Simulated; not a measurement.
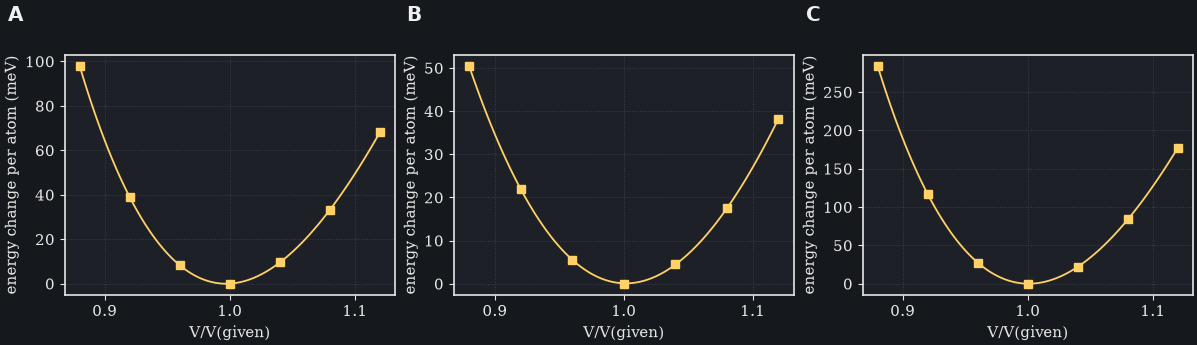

Each panel shows the energy change per atom against V/V(given) for one of these solids: La, Im-3m (No. 229), 33.2 Å³/atom; Os, Pm-3m (No. 221), 15.9 Å³/atom; Te, P6/mmm (No. 191), 27.1 Å³/atom.

Computed with an electronic-structure code: plane-wave DFT, scalar-relativistic PAW made under PBE with cores redone for the functional, no dispersion; the given relaxed cell is scaled uniformly, energy at zero smearing counts from the unscaled cell, pressure at the given Fermi-Dirac smearing is positive in compression. Level: LDA, no spin polarisation.

Match the panels to the solids.

A is Te (energy change per atom from 0.00 meV to 97.83 meV, V0 26.98 Å³/atom, B0 66.4 GPa); B is La (energy change per atom from 0.00 meV to 50.37 meV, V0 33.22 Å³/atom, B0 29.4 GPa); C is Os (energy change per atom from 0 meV to 284 meV, V0 15.96 Å³/atom, B0 309 GPa).

Run times: 21 timed runs behind this needed 0.72 to 6 s of wall time each (median 0.99 s), on 2 threads of Intel Xeon Platinum 8259CL (Skylake/Cascade Lake) or Intel Xeon Platinum 8488C (Sapphire Rapids), where recorded. Some hosts were shared, and the program was a development build.
